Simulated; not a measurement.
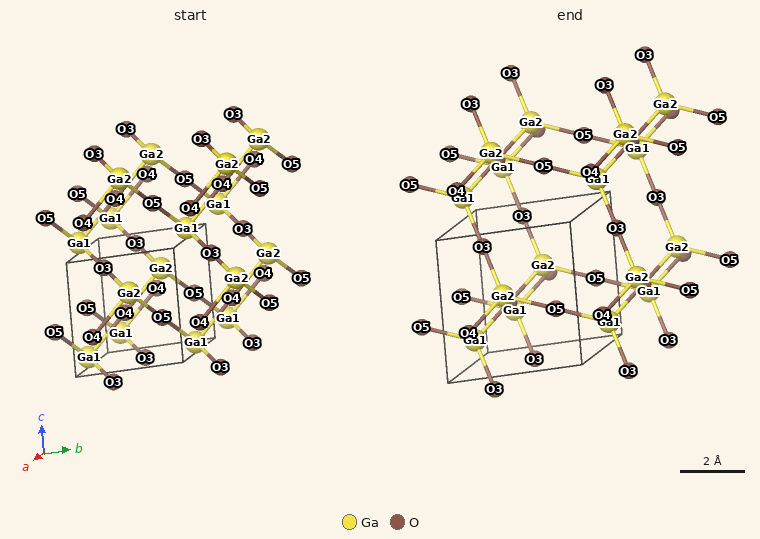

The structure of a crystal of Ga2O3 (a generated structure, set up in R-3m) (coarse preliminary run) before (left) and after (right) a relaxation, at one scale.

A ball-and-stick model of the cell of the calculation, repeated 2 × 2 × 2 with one cell outlined, seen slightly off an axis.

Method: DFT PBE, scalar-relativistic, plane waves, PAW.

The input:
```yaml
crystal:
  lattice:
    - [2.43061576, 1.40331666, 2.99472222]
    - [-2.43061576, 1.40331666, 2.99472222]
    - [0.0, -2.80663333, 2.99472222]
  atoms:
    - { symbol: Ga, position: [0.19219169, 0.19219169, 0.19219169] }
    - { symbol: Ga, position: [0.80780831, 0.80780831, 0.80780831] }
    - { symbol: O, position: [0.5, 0.5, 0.0], spin: 1.0 }
    - { symbol: O, position: [0.0, 0.5, 0.5], spin: 1.0 }
    - { symbol: O, position: [0.5, 0.0, 0.5], spin: 1.0 }
basis:
  ecutwfc: 420
kpoints:
  mp_grid: { grid: [6, 6, 6] }
hamiltonian:
  xc: pbe
scf:
  occupations: { method: gaussian, width: 0.1 }
  lower_state_search: "off"
output:
  forces: true
  stress: true
  eigenvalues: true
  populations: true
magnetization:
  spin_polarized: true
relax:
  adjacent_minimum: "off"
  f_tol: 0.04
  max_steps: 70
  cell: { stress_tol: 0.4 }
```

Launched with:
```bash
dft run input.yaml --threads 1 --pin off --max-ram 2560MiB --backend cpu --events-out ev --progress --plain --runs-dir out
```

**What changed between the two?**

The largest moves relative to the cell, 1.54 Å, are those of Ga1 and Ga2. Ga2 goes along [−1 −1 −1]. O stays in place. The drawn cell changes as follows: a = b = c 4.104 → 5.131 Å (+25.0 %); the volume changes by +95.5 %. Near-neighbour distances that change, for instance: Ga1–O3 1.891 → 1.755 Å. Bond angles that change, for instance: O3–Ga1–O4 80.0° → 119.9°. The space group stays R-3m (No. 166). After 21 accepted moves (27 points after the start) the energy has fallen by 1126 meV per atom. Largest force component: 0.85 eV/Å at the start, 0.0014 eV/Å at the end. Pressure: 7.25 GPa at the start and 0.07 GPa at the end. The line search rejected the trial step at point 24 of the run, counted from 0. The SCF was repeated 5 times at an unchanged geometry on a basis and grid sized afresh for the cell, which shifted the energy by 220 meV per atom at most. The program noted that the starting moments weren't kept.

Time and hardware: the PBE cell relaxation behind this (5 atoms in its input) needed 5 min (wall time) on one thread of Intel Xeon Platinum 8259CL (Skylake/Cascade Lake), with a peak memory of 0.55 GiB. The host was shared, and the program was a development build.
